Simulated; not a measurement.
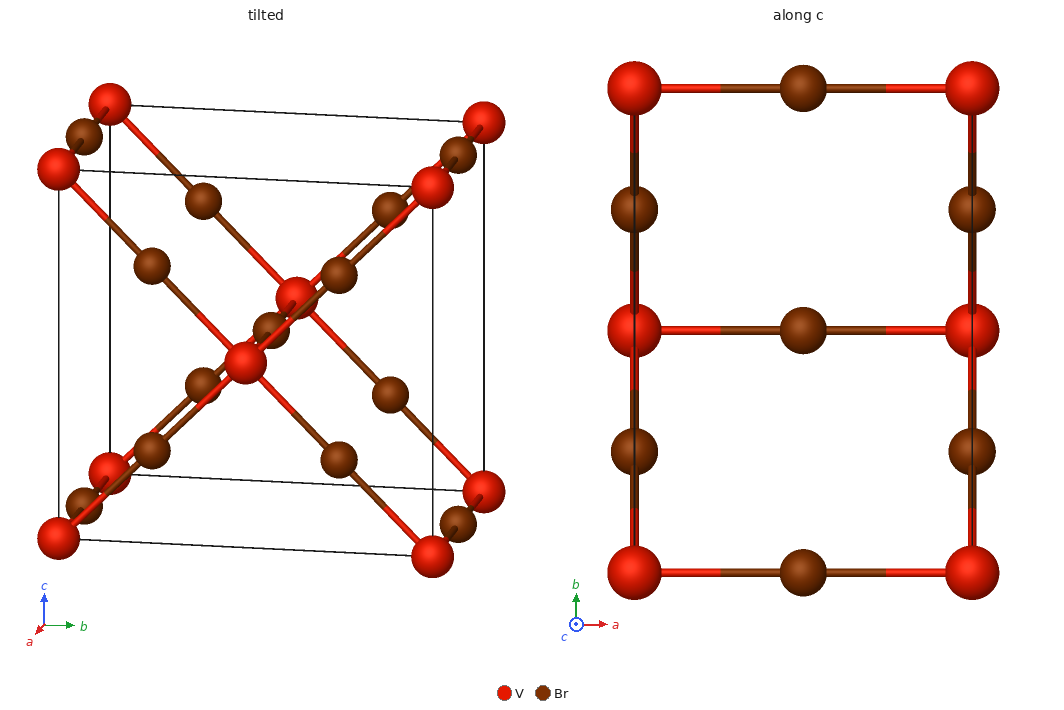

View slightly off an axis and along the c axis, drawn as a ball-and-stick model. The edges of the unit cell are marked.

VBr3, a = 5.022 Å, b = 7.205 Å, c = 7.205 Å, α = 90.00°, β = 90.00°, γ = 90.00°. Strictly the space group is P4/mmm (No. 123, within 0.01 Å). It is a distorted form of a primitive cubic structure, space group Pm-3m (No. 221) within 0.25 Å: ReO₃ type. Provenance: a structure type filled with these elements by a generator (whether the compound takes this form wasn't checked). Earlier steps of the study, as a rule a relaxation of our own, may have changed the cell and positions, so they can lie some per cent off the listed ones. It was run through an electronic-structure code as a DFT input.

This one geometry was computed with an electronic-structure code (DFT, plane waves, PAW) at three levels of theory: LDA, PBEsol and PBE.

Question: Which level gives the highest pressure at this volume, and what does that say about its equilibrium volume?

Answer: Highest: PBE (0.0 GPa), which points to the largest equilibrium volume. Lowest, with the smallest volume: LDA (-3.8 GPa). Levels within 0.5 GPa of each other can't be told apart.

Question: How does the band gap change with the level of theory?

Answer: All levels give a metal.

Question: Collect the results in a table.

Answer:
| level | cutoff (eV) | k-mesh of the run's cell | gap (eV) | pressure (GPa) | absolute moment (μB/atom) |
| --- | --- | --- | --- | --- | --- |
| LDA | 420 | 8×8×4 | metal | -3.8 | 0.52 |
| PBEsol | 420 | 8×8×4 | metal | -2.1 | 0.55 |
| PBE | 420 | 8×8×4 | metal | 0.0 | 0.55 |

Gaps are taken on the k-mesh, the band path or extra points of each run.

Time and hardware: 3 timed runs behind this (inputs of 8 atoms) took 39 s to 3.5 min of wall time each, on 2 threads of Arm Neoverse V1. Of these: PBEsol single point, 39 s; LDA single point, 47 s. Launch command: `dft run input.yaml --threads 2 --pin off --max-ram 2662MiB --backend cpu --events-out ev --progress --plain --runs-dir out`. Each time covers all that its run computed. The hosts were shared, and the program was a development build.
